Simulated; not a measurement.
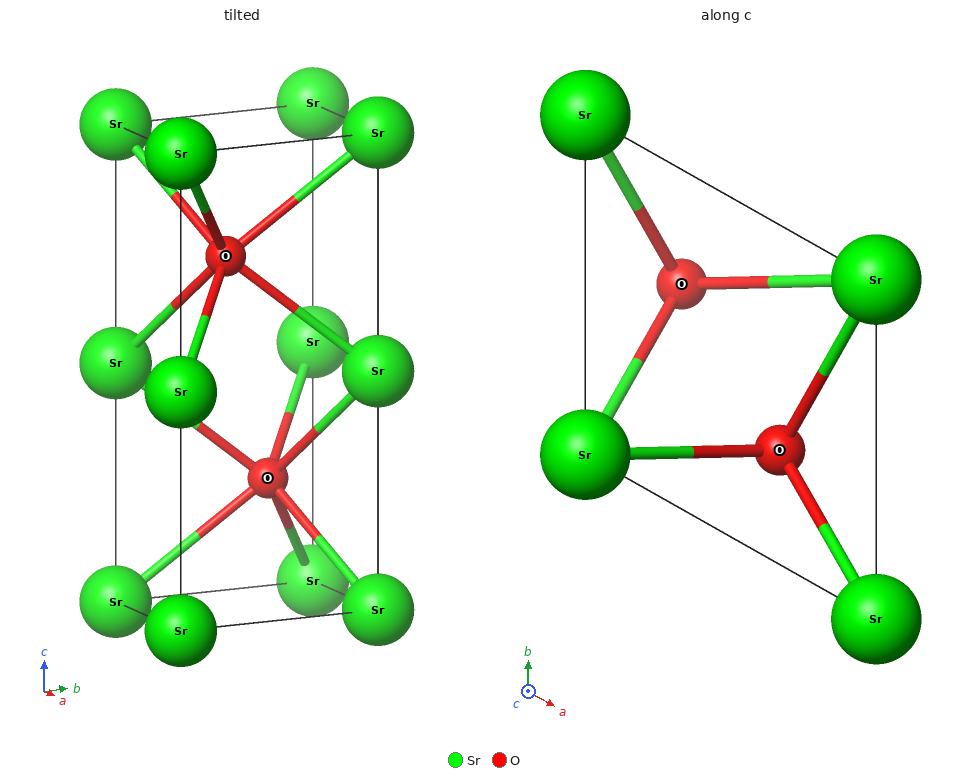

The figure gives a ball-and-stick picture of the atoms, viewed slightly off an axis and along the c axis. The unit cell is outlined; an atom on or near a face, edge or corner is repeated at each equivalent position.

SrO, a = 3.489 Å, b = 3.545 Å, c = 6.255 Å, α = 90.00°, β = 90.00°, γ = 119.48°. Strictly the space group is Cmcm (No. 63, within 0.01 Å). It is a distorted form of a primitive hexagonal structure, space group P6_3/mmc (No. 194) within 0.25 Å: nickel arsenide (NiAs) type. Source of the structure: a structure type filled with these elements by a generator (whether the compound takes this form wasn't checked). The cell was then strained or its atoms displaced on purpose. It went into a calculation with the program.

This one geometry was computed with an electronic-structure code (DFT, plane waves, PAW) at three levels of theory: PBE, r2SCAN and HSE06. It was relaxed with r2SCAN and then strained.

Question: Which level gives the highest pressure at this volume, and what does that say about its equilibrium volume?

Answer: Highest: PBE (3.8 GPa), which points to the largest equilibrium volume. Lowest, with the smallest volume: r2SCAN (1.9 GPa) and HSE06 (1.6 GPa). Levels within 0.5 GPa of each other can't be told apart.

Question: How does the band gap change with the level of theory?

Answer: PBE: a gap of 3.42 eV, direct; r2SCAN: a gap of 3.95 eV, direct; HSE06: a gap of 4.94 eV, direct.

Question: Collect the results in a table.

Answer:
| level | cutoff (eV) | k-mesh of the run's cell | gap (eV) | pressure (GPa) |
| --- | --- | --- | --- | --- |
| PBE | 420 | 12×12×4 | 3.42 | 3.8 |
| r2SCAN | 500 | 12×12×4 | 3.95 | 1.9 |
| HSE06 | 420 | 6×6×4 | 4.94 | 1.6 |

Gaps are taken on the k-mesh, the band path or extra points of each run.

Wall times with 4 atoms in the input: PBE single point, 7 s; r2SCAN single point, 15 s; HSE06 single point, 2.3 min. They ran on 4 threads (processor not recorded). Launch command: `dft run input.yaml --threads 4 --pin off --max-ram 3686MiB --backend cpu --events-out ev --progress --plain --runs-dir out`. Each time covers all that its run computed. The program was a development build.
